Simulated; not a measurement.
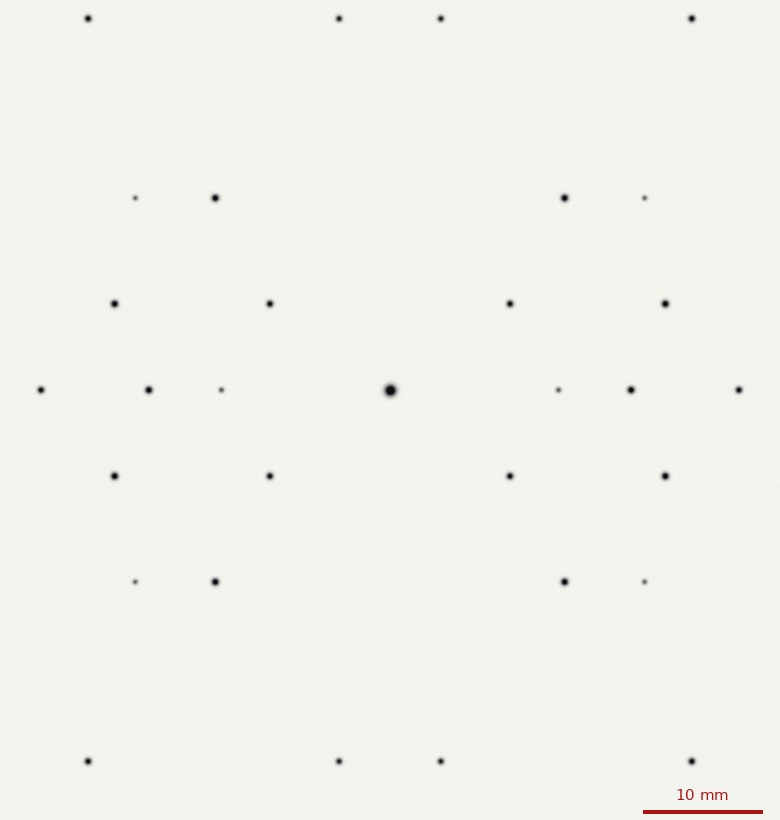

Simulated X-ray rotation photograph: Cu Kα radiation (λ = 1.5418 Å), cylindrical film of radius 28.65 mm unrolled, rotation axis vertical and normal to the beam, kinematic intensities without Lorentz or polarisation factors, the film spanning ±63° about the beam; spots down to d = 1.44 Å.

What lattice repeat along the rotation axis do the layer lines give?

The first layer line lies 7.3 mm from the equator, so tan ν = 0.254, sin ν = 0.246 and the period is λ/sin ν = 6.26 Å. Further lines follow at 16.2, 31.4 mm.

The crystal is LuAs, space group F-43m (No. 216), a = 6.26 Å. Structure: the input geometry of an electronic-structure calculation (not necessarily at equilibrium); the starting structure was generated, so it need not be a known form of this composition.

About which axis was it rotated?

About [001] (or an equivalent direction), whose length in the conventional cell is 6.264 Å.

The PBEsol single point behind this (2 atoms in its input) took 12 s on 4 threads (processor not recorded). The program was a development build.
